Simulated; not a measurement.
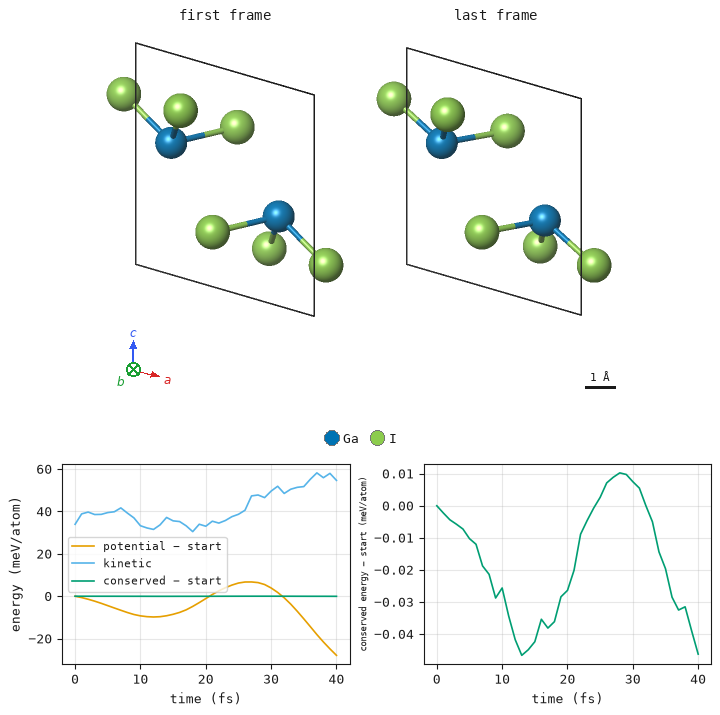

First-principles dynamics of an 8-atom cell of GaI3, 40 fs long. The picture is a ball-and-stick view of the reduced simulation cell, seen along the b axis. Bonds to atoms that aren't drawn are left out. Lengths and directions refer to the drawn axes.

These are results of DFT, PAW plane waves, LDA, not measurements. Run with plane-wave cutoff 420 eV; k-point mesh 2 × 2 × 1; cold smearing 0.025 eV; Langevin thermostat and barostat (NPT); set temperature 300 K; time step 1 fs; target pressure 1 GPa.

The input:
```yaml
crystal:
  lattice:
    - [3.133462, -2.476278, -5.977284]
    - [-0.000229, 3.993815, -5.977284]
    - [5.112524, 6.470093, 0.0]
  atoms:
    - { symbol: Ga, position: [0.1985, 0.603, 0.5955] }
    - { symbol: Ga, position: [0.8015, 0.397, 0.4045] }
    - { symbol: I, position: [0.4307, 0.8204, 0.2466] }
    - { symbol: I, position: [0.7489, 0.1841, 0.2466] }
    - { symbol: I, position: [0.067, 0.5023, 0.2466] }
    - { symbol: I, position: [0.5693, 0.1796, 0.7534] }
    - { symbol: I, position: [0.2511, 0.8159, 0.7534] }
    - { symbol: I, position: [0.933, 0.4977, 0.7534] }
kpoints:
  mp_grid: { grid: [2, 2, 1] }
magnetization:
  spin_polarized: false
scf:
  occupations: { method: cold, width: 0.025 }
hamiltonian:
  pseudopotentials: { kind: paw }
  xc: lda
basis:
  ecutwfc: 420
md:
  timestep: 1.0
  n_steps: 40
  ensemble: npt_langevin
  temperature: 300.0
  initial_velocities: maxwell_boltzmann
  seed: 384512
  pressure: 1.0
```

Command:
```bash
dft run input.yaml --threads 2 --pin off --max-ram 2560MiB --backend cpu --events-out ev --progress --plain --runs-dir out
```

### Check the integration.

The conserved quantity stays between −0.047 and 0.01 meV per atom of its start. A straight-line fit has a slope that amounts to +0.00072 meV per atom over 40 fs (under 0.1 % of the mean kinetic energy), and the ripple about it is 0.2 % of the kinetic energy's fluctuation. With a drift under 2 % and a ripple under 7 %, the integration is accurate. The settings are unsound, so the numbers of this run aren't to be trusted. The mean temperature in the second half is 362 K (standard deviation 62 K). The potential energy still changes at the end, so equilibrium isn't shown. The pressure hasn't settled at its target of 1.0 GPa. The potential energy in the second half lies on average 3.8 meV per atom below the first frame. The mean pressure there is 2.4 GPa. The volume ends −6.5 % from the start.

Cost: 33 s on 2 threads of AMD EPYC 9R45 96-Core Processor (Zen 5), on a shared host, peak memory 0.74 GiB.
